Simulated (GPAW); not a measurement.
# Al (P6/mmm) in GPAW: convergence with density grid spacing (A)

Aim: find how far density grid spacing (A) must go before the results for Al settle, at RPBE. This setting moves, with any that are tied to it; all else stays.

Program: GPAW 26.7.0. These are calculated values, not measurements. Logs are shortened: lines on timing, memory, paths and dates and some standing lists are left out, and cuts for length are marked. The log counts tension as positive stress, the text compression.

### Step 1. The crystal as given

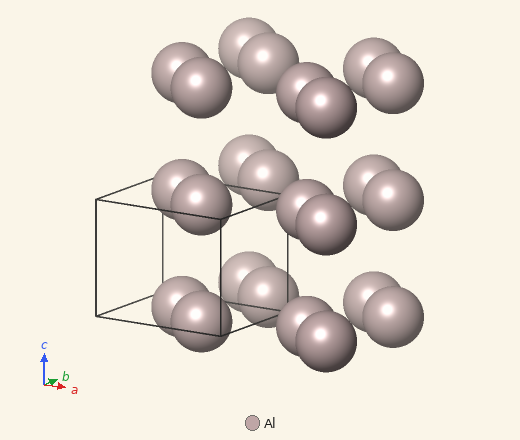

The structure, seen slightly off an axis (aluminium light grey).

The cell was built by a generator and needn't be a form met in nature.

### Step 2. With density grid spacing (A) 0.24

File run.py:

```python
from ase.dft.bandgap import bandgap
from ase.io import read, write
from ase.units import GPa
from gpaw import GPAW, PW

atoms = read('Al.xyz')

calc = GPAW(mode=PW(600),
            h=0.24,
            xc='RPBE',
            kpts={'size': (5, 5, 7), 'gamma': True},
            occupations={'name': 'fermi-dirac', 'width': 0.05},
            nbands=10,
            convergence={'density': 1e-05, 'energy': 1e-05},
            maxiter=100,
            txt='gpaw.txt')
atoms.calc = calc
energy = atoms.get_potential_energy()
forces = atoms.get_forces()
stress = atoms.get_stress()
calc.write('gs.gpw')
write('result.traj', atoms)
print(f'Energy: {energy:.6f} eV')
print('Forces (eV/A):')
print(forces.round(4))
print('Stress (GPa):', (stress / GPa).round(3))
print('Fermi level:', round(calc.get_fermi_level(), 4), 'eV')
print(f'Gap: {bandgap(calc)[0]:.4f} eV, direct: {bandgap(calc, direct=True)[0]:.4f} eV')
```

File Al.xyz:

```xyz
2
Lattice="4.4916001283 0.0000000000 0.0000000000 -2.2458000642 3.8898398148 0.0000000000 0.0000000000 0.0000000000 2.7226000000" Properties=species:S:1:pos:R:3 pbc="T T T"
Al    -0.0000224580      2.5932395093      0.0000000000
Al     2.2457776059      1.2966262379      0.0000000000
```

Potentials or basis: the program's PAW data sets (release 1.2.1) made for this functional, pw.

Launch:

```bash
> OMP_NUM_THREADS=1 python run.py
```

Run time: 5.5 s. Hardware: 1 thread of Arm Neoverse V2, shared host; peak memory 0.14 GiB.

Results:

| Item | Value |
| --- | --- |
| Free energy | -5.9758 eV |
| Pressure | 3.0 GPa |
| Band gap on the k mesh | none (metal or under the smearing width) |

### Step 3. With density grid spacing (A) 0.2

Changes to run.py since step 2:

```diff
@@ -8,3 +8,3 @@
 calc = GPAW(mode=PW(600),
-            h=0.24,
+            h=0.2,
             xc='RPBE',
```

Al.xyz is that of step 2.

Potentials or basis: the program's PAW data sets (release 1.2.1) made for this functional, pw.

Launch:

```bash
> OMP_NUM_THREADS=1 python run.py
```

Wall time 7.2 s (1 thread of Arm Neoverse V2, shared host); peak memory 0.14 GiB.

What came out:

```
Free energy            : -5.9760 eV
Pressure               : 3.0 GPa
Band gap on the k mesh : none (metal or under the smearing width)
```

### Step 4. With density grid spacing (A) 0.17

Changes to run.py since step 3:

```diff
@@ -8,3 +8,3 @@
 calc = GPAW(mode=PW(600),
-            h=0.2,
+            h=0.17,
             xc='RPBE',
```

Al.xyz is that of step 3.

Launch:

```bash
> OMP_NUM_THREADS=1 python run.py
```

It took 10 s on 1 thread of Arm Neoverse V2, shared host; peak memory 0.15 GiB.

What came out:

| Item | Value |
| --- | --- |
| Free energy | -5.9760 eV |
| Pressure | 3.0 GPa |
| Band gap on the k mesh | none (metal or under the smearing width) |

### Step 5. With density grid spacing (A) 0.15

Changes to run.py since step 4:

```diff
@@ -8,3 +8,3 @@
 calc = GPAW(mode=PW(600),
-            h=0.17,
+            h=0.15,
             xc='RPBE',
```

Al.xyz is that of step 4.

Launch:

```bash
> OMP_NUM_THREADS=1 python run.py
```

It took 12 s on 1 thread of Arm Neoverse V2, shared host; peak memory 0.15 GiB.

Results (log left out):

```
Free energy            : -5.9760 eV
Pressure               : 3.0 GPa
Band gap on the k mesh : none (metal or under the smearing width)
```

### Step 6. With density grid spacing (A) 0.13

Changes to run.py since step 5:

```diff
@@ -8,3 +8,3 @@
 calc = GPAW(mode=PW(600),
-            h=0.15,
+            h=0.13,
             xc='RPBE',
```

Al.xyz is that of step 5.

Potentials or basis: the program's PAW data sets (release 1.2.1) made for this functional, pw.

Launch:

```bash
> OMP_NUM_THREADS=1 python run.py
```

Run time: 17 s. Hardware: 1 thread of Arm Neoverse V2, shared host; peak memory 0.16 GiB.

It converged, with:

* Free energy: -5.9760 eV
* Pressure: 3.0 GPa
* Band gap on the k mesh: none (metal or under the smearing width)

### Step 7. With density grid spacing (A) 0.11

Changes to run.py since step 6:

```diff
@@ -8,3 +8,3 @@
 calc = GPAW(mode=PW(600),
-            h=0.13,
+            h=0.11,
             xc='RPBE',
```

Al.xyz is that of step 6.

Launch:

```bash
> OMP_NUM_THREADS=1 python run.py
```

Run time: 25 s. Hardware: 1 thread of Arm Neoverse V2, shared host; peak memory 0.19 GiB.

The run converged. Its results:

| Property | Result |
| --- | --- |
| Free energy | -5.9760 eV |
| Pressure | 3.0 GPa |
| Band gap on the k mesh | none (metal or under the smearing width) |

### Step 8. With density grid spacing (A) 0.09

Changes to run.py since step 7:

```diff
@@ -8,3 +8,3 @@
 calc = GPAW(mode=PW(600),
-            h=0.11,
+            h=0.09,
             xc='RPBE',
```

Al.xyz is that of step 7.

Potentials or basis: the program's PAW data sets (release 1.2.1) made for this functional, pw.

Launch:

```bash
> OMP_NUM_THREADS=1 python run.py
```

gpaw.txt:

```text
__  _  _
 | _ |_)|_||  |
 |__||  | ||/\| - 26.7.0

Input parameters:
  mode=PW(ecut=600.0),
  convergence={'density': 1e-05, 'energy': 1e-05},
  h=0.09,
  kpts=MonkhorstPack(size=(5, 5, 7), gamma=True),
  maxiter=100,
  nbands=10,
  occupations=Occupations(name='fermi-dirac', width=0.05),
  xc=XC(name='RPBE')

Diagonalizing LCAO Hamiltonian
Converting LCAO to pw mode

        Al  Al

Atoms  # Å, Bohr magnetons
|   | symbol |         x |        y |        z |    initial magnetic moments |
|---|--------|-----------|----------|----------|-----------------------------|
| 0 |     Al | -0.000022 | 2.593240 | 0.000000 | ( 0.0000,  0.0000,  0.0000) |
| 1 |     Al |  2.245778 | 1.296626 | 0.000000 | ( 0.0000,  0.0000,  0.0000) |

Unit cell  # Å
| periodic |         x |        y |        z |  lengths |     angles |
|----------|-----------|----------|----------|----------|------------|
|      yes |  4.491600 | 0.000000 | 0.000000 | 4.491600 |  90.000000 |
|      yes | -2.245800 | 3.889840 | 0.000000 | 4.491600 |  90.000000 |
|      yes |  0.000000 | 0.000000 | 2.722600 | 2.722600 | 120.000000 |

Number of symmetries: 4
Symmetry operations  # r_c * U_cc + t_c -> r_c
|   | kind |            matrix            |
|---|------|------------------------------|
| 0 |  E   |  1, 0, 0,  0, 1, 0,  0, 0, 1 |
| 1 |  σ   |  1, 0, 0,  0, 1, 0,  0, 0,-1 |
| 2 |  σ   |  0,-1, 0, -1, 0, 0,  0, 0, 1 |
| 3 |  C2  |  0,-1, 0, -1, 0, 0,  0, 0,-1 |

BZ-sampling:
  Number of BZ points: 175
  Number of IBZ points: 36

  Monkhorst-Pack size: [5, 5, 7]
  Monkhorst-Pack shift: [0, 0, 0]

K-points  # in reciprocal-cell coordinates
|     |                                coordinates |     weight |
|-----|--------------------------------------------|------------|
|   0 | (  0.00000000,   0.00000000,   0.00000000) | 0.00571429 |
|   1 | (  0.00000000,   0.00000000,   0.14285714) | 0.01142857 |
|   2 | (  0.00000000,   0.00000000,   0.28571429) | 0.01142857 |
|   3 | (  0.00000000,   0.00000000,   0.42857143) | 0.01142857 |
|   4 | (  0.20000000,  -0.20000000,   0.00000000) | 0.01142857 |
|   5 | (  0.20000000,  -0.20000000,   0.14285714) | 0.02285714 |
|   6 | (  0.20000000,  -0.20000000,   0.28571429) | 0.02285714 |
|   7 | (  0.20000000,  -0.20000000,   0.42857143) | 0.02285714 |
|   8 | (  0.20000000,   0.00000000,   0.00000000) | 0.02285714 |
|   9 | (  0.20000000,   0.00000000,   0.14285714) | 0.04571429 |
| ... |                                            |            |
|  35 | (  0.40000000,   0.40000000,   0.42857143) | 0.02285714 |

Plane wave coefficients: 1601
Cutoff: 600.0 eV

Spin-components: 1 (collinear spins)
Bands:           10
Projectors:      10
Spin-degeneracy: 2
Datatype:        complex128

Parallelization:
  kpt:    1
  domain: 1
  band:   1

Density:
  Valence electrons: 6.0
  Components: 1
  Grid points: [50 50 32]
  Charge: 0.0  # |e|

Potential:
  Grid points: [50 50 32]

species:
  Al:
    name:    Aluminium
    Z:       13.0
    valence: 3
    core:    10
    charge:  0.0  # [|e|]
    compensation charges:
      type: gauss
      rc: 0.34  # [Å]
      lmax: 2
    cutoffs:
      filter: 1.91  # [Å]
      core: 2.36  # [Å]
    projectors
    | kind |    occ | energy [eV] | rcut [Å] |
    |------|--------|-------------|----------|
    |   3s |  2.000 |      -7.732 |    1.085 |
    |   3p |  1.000 |      -2.717 |    1.085 |
    |    s |        |      19.479 |    1.085 |
    |    p |        |      24.495 |    1.085 |
    |    d |        |       0.000 |    1.085 |

    Using partial waves for Al as LCAO basis

Reference energy: -13213.247355  # eV

eigensolver:
  PPCG
  Converge bands: occupied
  niter=2

density mixing:
  MSR1-Mixer
  Pratt-step length: 0.05
  Maximum mixing coefficient: 0.75
  Old densities: 10
  SVD Regularization: 0.005
  Good broyden scale: 1.0
  Trust region scale: 1.0
  Backstep threshold: 4.0
  History deletion threshold: 6.0
  Fourier metric: weight=20.0, sigma=0.015

occupation numbers:
  Fermi-Dirac:
    width: 0.0500  # eV

poisson solver:
  ecut: 4800.0  # eV

xc functional:
  name: RPBE with 2 nearest neighbor stencil

convergence criteria:
- Maximum integral of absolute [dens]ity change: 1e-05 electrons / valence electron
- Maximum [total energy] change in last 3 cyles: 1e-05 eV / valence electron
- Maximum integral of absolute [eigenst]ate change: 4e-08 eV^2 / valence electron
maximum number of iterations: 100

SCF iterations
|iter     | |      energy | eigst |  dens |
|---------|-|-------------|-------|-------|
|iter:   1| |   -5.935288 | -0.34 |       |
|iter:   2| |   -5.941848 | -2.41 | -0.91 |
|iter:   3| |   -5.969527 | -2.68 | -0.94 |
|iter:   4| |   -5.969668 | -3.38 | -1.46 |
|iter:   5| |   -5.969828 | -5.20 | -2.39 |
|iter:   6| |   -5.969843 | -6.28 | -3.11 |
|iter:   7| |   -5.969843c| -6.68 | -3.44 |
|iter:   8| |   -5.969842c| -8.60c| -4.38 |
|iter:   9| |   -5.969842c| -7.94c| -4.80 |
|iter:  10| |   -5.969842c| -8.46c| -5.27c|

Converged in 10 steps
Energy contributions relative to reference atoms: (reference = -13213.247355)

Energy contributions:
  Kinetic:          10.718441
  Coulomb:          -7.800881
  Zero:             -0.008084
  External:          0.000000
  Xc:               -8.873163
  Entropy:          -0.012311
  Spinorbit:         0.000000
  ----------------------------
  Free energy:      -5.975997
  Extrapolated:     -5.969842

dipole moment: (-0.000096, 0.000053, -9.333790)  # |e|*Ang

Fermi level: 3.804
Eigenvalues  # (at kpt = [0.000, 0.000, 0.000])
| band index |      eig [eV] | occ [0-2] |
|------------|---------------|-----------|
|          0 |        -5.227 |     2.000 |
|          1 |         2.828 |     2.000 |
|          2 |         2.828 |     2.000 |
|          3 |         3.369 |     2.000 |
|          4 |         5.924 |     0.000 |
|          5 |         5.924 |     0.000 |
|          6 |         9.377 |     0.000 |
|          7 |        13.345 |     0.000 |
|          8 |        13.887 |     0.000 |
|          9 |        20.037 |     0.000 |

No gap
No difference between direct/indirect transitions

Forces  # eV/Ang
|        x |        y |       z |
|----------|----------|---------|
| -0.00000 |  0.00000 | 0.00000 |  # Al   0
|  0.00000 | -0.00000 | 0.00000 |  # Al   1

Stress tensor  # eV/Ang^3
|         x |         y |         z |
|-----------|-----------|-----------|
| -0.024719 | -0.000000 |  0.000000 |
| -0.000000 | -0.024719 |  0.000000 |
|  0.000000 |  0.000000 | -0.007048 |

# Writing to gs.gpw (mode='')
```

stdout:

```text
Energy: -5.969842 eV
Forces (eV/A):
[[-0.  0.  0.]
 [ 0. -0.  0.]]
Stress (GPa): [-3.96  -3.96  -1.129  0.     0.    -0.   ]
Fermi level: 3.8043 eV
Gap: 0.0000 eV, direct: 0.0000 eV
```

Wall time 40 s (1 thread of Arm Neoverse V2, shared host); peak memory 0.24 GiB.

What came out:

```
Free energy            : -5.9760 eV
Pressure               : 3.0 GPa
Band gap on the k mesh : none (metal or under the smearing width)
```

### Step 9. The series at a glance

```csv
density grid spacing (A),"energy less the tightest run, at zero smearing (meV/atom)",SCF cycles,CPU time (s),peak memory (GiB)
0.24,0.08,10,5.4,0.14
0.2,-0.01,10,7.2,0.14
0.17,0.00,10,10,0.15
0.15,0.00,10,12,0.15
0.13,0.00,10,17,0.16
0.11,0.00,10,25,0.19
0.09,0.00,10,40,0.24
```

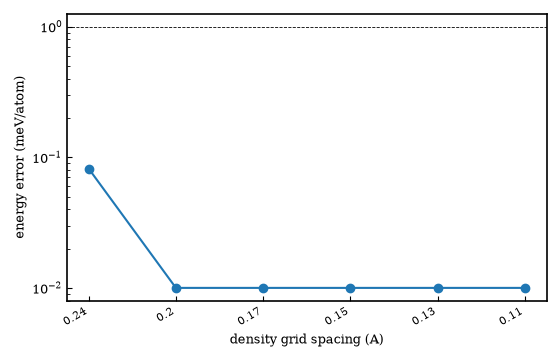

Size of the energy error against the tightest run, which is left out; errors under 0.01 meV/atom are drawn at 0.01, and the dashed line marks 1 meV/atom.

Against the tightest run, the energy stays within 1 meV/atom from 0.24 on. The tightest run that finished is the yardstick and may itself not be fully converged.
